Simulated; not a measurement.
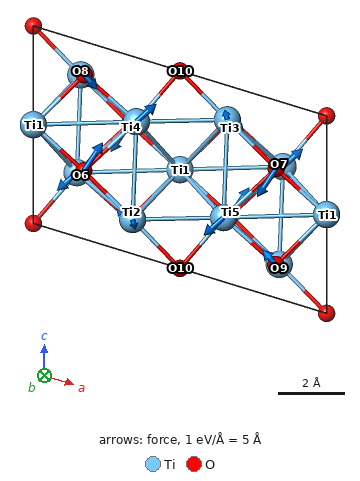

Starting geometry of a crystal of TiO (a generated structure, set up in C2/m) with the computed forces as blue arrows. A ball-and-stick model of the conventional cell (2 times the calculation's cell), seen along the b axis. Lengths and directions refer to the drawn axes.

All numbers below come from an electronic-structure code, DFT, PBE, plane-wave PAW, default files, scalar-relativistic, frozen cores. Set-up: plane-wave cutoff 420 eV; k-point mesh 10 × 10 × 7; occupations fermi dirac; smearing width 0.05 eV; collinear spin; potentials kind: paw, frozen_core: stored; atoms relaxed in a fixed cell; force threshold 0.02 eV/Å; at most 60 steps.

What follows when this structure is relaxed?

It isn't relaxed: the largest force vector, on O atoms, is 0.21 eV/Å. The atoms end up moving mostly along the starting forces (cosine between the two patterns 0.91). The largest moves, 0.034 Å, are those of O6 and O7. O6 goes along [1 0 2]. By element the largest moves are O 0.034 Å, Ti 0.023 Å. The cell doesn't change. Some distances before and after: Ti4–Ti5 3.158 → 3.188 Å, Ti1–Ti4 3.139 → 3.162 Å, Ti2–Ti5 2.771 → 2.751 Å, Ti4–O10 2.038 → 2.021 Å. Among the angles between lasting bonds that change: Ti4–O7–Ti4 168.3° → 165.5°. The space group stays C2/m (No. 12). The energy falls by 1.3 meV per atom in 3 geometry steps. Largest force component: 0.2 eV/Å at the start, 0.009 eV/Å at the end. The program noted that the starting moments weren't kept. The run took 110 s on 4 threads of Intel(R) Xeon(R) 6975P-C (Granite Rapids) (shared host), peak memory 2.3 GiB.
